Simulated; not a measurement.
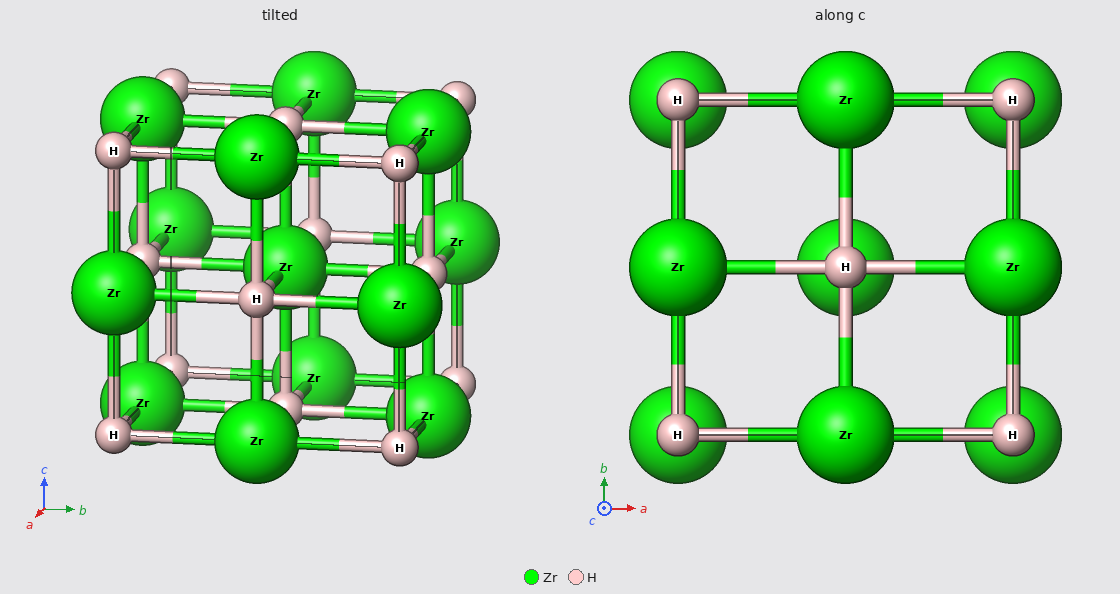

A ball-and-stick rendering, viewed slightly off an axis and along the c axis. One conventional unit cell is framed, with atoms on its boundary repeated. Cell: a = 4.60 Å, b = 4.60 Å, c = 4.60 Å, α = 90.00°, β = 90.00°, γ = 90.00°.

Origin of the cell: a structure type filled with these elements by a generator (whether the compound takes this form wasn't checked). Earlier steps of the study, as a rule a relaxation of our own, may have changed the cell and positions, so they can lie some per cent off the listed ones. The program was used for an electronic-structure calculation on it.

State composition, symmetry and coordination.

It has the composition ZrH. Space group: Fm-3m (No. 225). Lattice: face-centred cubic. Prototype: rock salt (NaCl type). It has 8 atoms to the cell (4 Zr, 4 H). About every Zr there are six H in an octahedral arrangement at about 2.3 Å. The neighbours of H are six Zr in an octahedral arrangement at about 2.3 Å. Not all metal-metal contacts are counted. The bonds build a three-dimensional framework.

Theory: DFT r2SCAN, scalar-relativistic, plane waves, PAW. Numerical settings: a cutoff energy of 500 eV, k-points about 0.12 Å⁻¹ apart, Gaussian smearing of 0.1 eV, no spin polarisation.

What does the calculation say: metal or gapped?

A metal: bands cross the Fermi level.

What are the atomic charges by Bader's partition?

Zr +0.77 e; H -0.74 e.

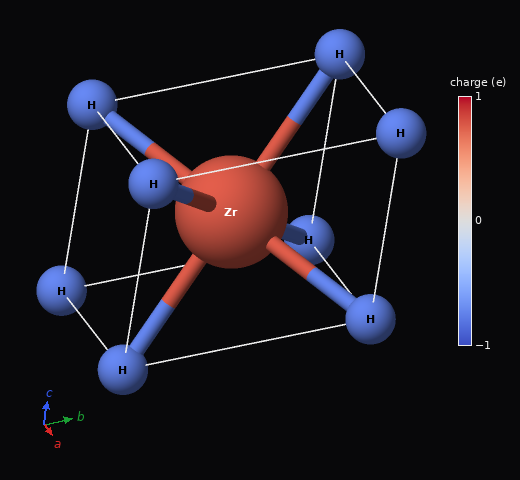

The atoms coloured by those charges. The run's cell of 2 atoms is drawn, so axes and origin can differ from the first picture.

Has the structure come to rest?

Nearly. All forces vanish to within 0.01 eV/Å. The pressure is -0.5 GPa, so the cell would contract.

The r2SCAN single point behind this (2 atoms in its input) needed 34 s of wall time on one thread of Arm Neoverse V1, with a peak memory of 0.42 GiB. The command was `dft run input.yaml --threads 1 --pin off --max-ram 2560MiB --backend cpu --events-out ev --progress --plain --runs-dir out`. The host was shared, and the program was a development build.
